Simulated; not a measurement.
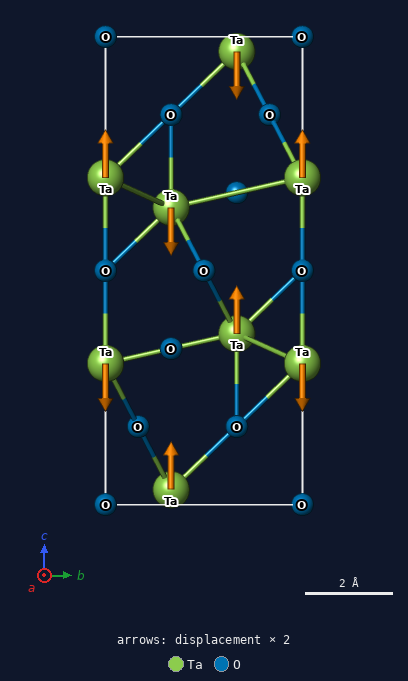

A relaxation of crystalline Ta2O5 (a generated structure, set up in R-3m) (coarse preliminary run). The starting structure is drawn; orange arrows show the displacements (the part carried along by the change of the cell is left out), 2 times their true length.

Style: ball-and-stick. Shown: the conventional cell (3 times the calculation's cell), along the a axis. Lengths and directions refer to the drawn axes.

Computed with DFT PBE, scalar-relativistic, plane waves, PAW. Set-up: plane-wave cutoff 420 eV; k-point mesh 6 × 6 × 6; occupations gaussian; smearing width 0.1 eV; no spin polarisation; cell and atoms relaxed; force threshold 0.04 eV/Å; at most 70 steps.

Q: Atoms of which element are displaced furthest, and by how much?

A: Tantalum: up to 0.56 Å, against 0.00 Å for oxygen.

Q: What happened in the run?

A: Over 12 accepted moves (14 points after the start) the energy falls by 1577 meV per atom. The largest force component goes from 2.8 to 0.011 eV/Å. The pressure goes from −23.34 to 0.16 GPa. The SCF was repeated twice at an unchanged geometry on a basis and grid sized afresh for the cell, which shifted the energy by 147 meV per atom at most. The largest moves relative to the cell, 0.56 Å, are those of Ta atoms. O stays in place. The drawn cell changes as follows: a = b 5.259 → 6.562 Å (+24.8 %), c 10.821 → 7.879 Å (−27.2 %); the volume changes by +13.4 %. Near-neighbour distances that change, for instance: O–Ta 3.263 → 1.813 Å, Ta–Ta 3.113 → 4.123 Å, O–Ta 2.106 → 1.959 Å, O–Ta 2.148 → 2.126 Å. New bonds form, among them: O–Ta (3.26 → 1.81 Å). Among the angles between lasting bonds that change: O–Ta–O 77.3° → 113.7°, O–Ta–O 133.9° → 104.8°. The space group stays R-3m (No. 166).

The PBE cell relaxation behind this (7 atoms in its input) took 3.2 min of wall time on one thread of Intel Xeon at 2.5 GHz (Skylake/Cascade Lake), with a peak memory of 0.42 GiB. Command: `dft run input.yaml --threads 1 --pin off --max-ram 2560MiB --backend cpu --events-out ev --progress --plain --runs-dir out`. The host was shared, and the program was a development build.
